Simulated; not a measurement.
The compound is RbBr (space group P6_3/mmc, No. 194), taken as the input geometry of an electronic-structure calculation (not necessarily at equilibrium); the starting structure was generated, so it need not be a known form of this composition.

```yaml
crystal:
  lattice:
    - [5.89014, 0.00000, 0.00000]
    - [-2.94507, 5.10101, 0.00000]
    - [0.00000, 0.00000, 6.87033]
  atoms:
    - { symbol: Rb, position: [0.33333, 0.66667, 0.75000] }
    - { symbol: Rb, position: [0.66667, 0.33333, 0.25000] }
    - { symbol: Br, position: [0.33333, 0.66667, 0.25000] }
    - { symbol: Br, position: [0.66667, 0.33333, 0.75000] }
```

Describe the stacking along c, with columns A (0, 0), B (1/3, 2/3), C (2/3, 1/3) of the hexagonal mesh.

Br(B)+Rb(C) – Rb(B)+Br(C) (two layers in 6.87 Å).

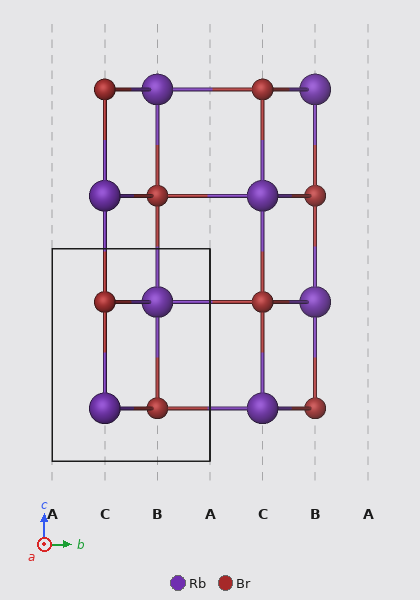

The picture looks along a close-packed row of the hexagonal mesh; c points upwards. The dashed lines mark the three columns A (0, 0), B (1/3, 2/3) and C (2/3, 1/3). The sequence starts with the first layer at or above the cell's origin.

Time and hardware: the HSE06 single point behind this (4 atoms in its input) took 18 s on 4 threads of Arm Neoverse N1, with a peak memory of 1.4 GiB. The host was shared, so the time is rough. The program was a development build.
